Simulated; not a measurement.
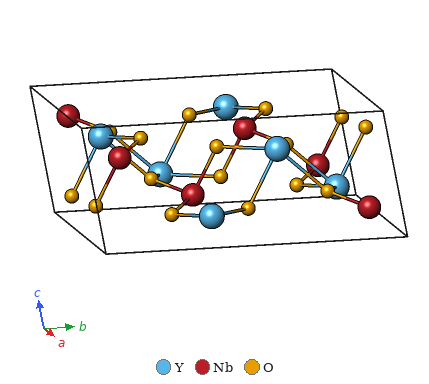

This ball-and-stick model is shown slightly off an axis. The parallelepiped is the conventional unit cell. Cell: a = 7.16 Å, b = 11.14 Å, c = 5.16 Å, α = 90.00°, β = 131.36°, γ = 90.00°.

Shown is a generated cell, made by putting these elements into a known structure type (the compound may or may not exist in this form), as it stood before any relaxation. It was run through an electronic-structure code as a DFT input.

Q: In words:

A: The formula is YNbO4. It is base-centred monoclinic, space group C2/c (No. 15). Atoms per cell: 24 (4 Y, 4 Nb, 16 O). Numbers of contacts at bonding distance: Y 8, Nb 4 and O 3. Some metal-metal contacts may not be counted.

Method used: DFT, PAW plane waves, r2SCAN. It ran with plane-wave cutoff 500 eV, k-points about 0.27 Å⁻¹ apart, Fermi-Dirac smearing of 0.1 eV, no spin polarisation.

Q: Does it come out as a metal, or with a gap?

A: An insulator at this level, with a gap of 3.94 eV on the k-mesh.

Q: How are the electrons shared out in a Bader analysis?

A: Y +2.32 e; Nb +2.79 e; O -1.31 to -1.25 e.

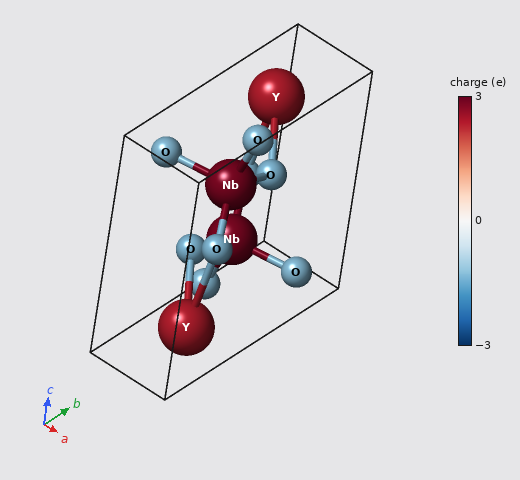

The atoms coloured by those charges. The run's cell of 12 atoms is drawn, so axes and origin can differ from the first picture.

Q: Do the forces and the stress vanish for this geometry?

A: No. The largest force is 0.56 eV/Å, on O. The pressure is -9.0 GPa, so the cell would contract.

Cost: the run behind this (12 atoms in its input) needed 2.5 min of wall time on one thread (processor not recorded). The program was a development build.
